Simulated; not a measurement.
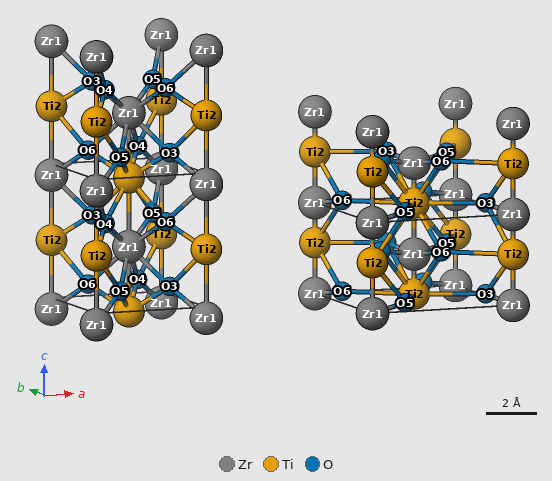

Two geometries of crystalline ZrTiO4 (built on the WOF4-79 type type), drawn at one scale. One is the start of a relaxation, the other its converged end. Style: ball-and-stick. Shown: the conventional cell (2 times the calculation's cell), repeated 1 × 1 × 2 with one cell outlined, slightly off an axis. Lengths and directions refer to the drawn axes.

Theory: DFT, PBEsol, plane waves, PAW. Set-up: plane-wave cutoff 420 eV; k-point mesh 6 × 6 × 6; occupations fermi dirac; smearing width 0.03 eV; no spin polarisation; cell and atoms relaxed; force threshold 0.01 eV/Å; at most 120 steps.

Q: Which of the two is the end point?

A: The left one is the relaxed one. The largest move relative to the cell is that of Ti2, 0.70 Å along −c. Largest moves by element: Ti 0.70 Å, O 0.68 Å, Zr 0.45 Å. Cell: a = b 6.094 → 4.764 Å (−21.8 %), c 3.684 → 5.426 Å (+47.3 %). Volume −10.0 %. Some distances before and after: Ti2–O3 2.560 → 4.170 Å, Zr1–Ti2 1.618 → 2.633 Å, Zr1–O3 3.290 → 2.289 Å, Ti2–O3 (another image) 2.899 → 1.986 Å. New near contacts form, among them: Zr1–O3 (3.29 → 2.29 Å), Zr1–O4 (3.29 → 2.29 Å), Zr1–O5 (3.29 → 2.29 Å), Zr1–O6 (3.29 → 2.29 Å). Bond angles that change, for instance: O3–Zr1–O6 161.2° → 113.5°, Ti2–Zr1–O3 99.4° → 123.3°, Ti2–Zr1–O3 80.6° → 56.7°. The space group stays I4 (No. 79). Over 25 accepted moves (30 points after the start) the energy falls by 29.442 eV per cell of the calculation. The largest force component goes from 29 to 0.001 eV/Å. Pressure: 91.63 GPa at the start and 0.00 GPa at the end. The line search rejected the trial step at point 19 of the run, counted from 0. The SCF was repeated 4 times at an unchanged geometry on a basis and grid sized afresh for the cell, which shifted the energy by 1.252 eV per cell of the calculation at most. Cost: 100 s on 2 threads of Arm Neoverse V1, with other jobs on the host, peak memory 0.44 GiB.
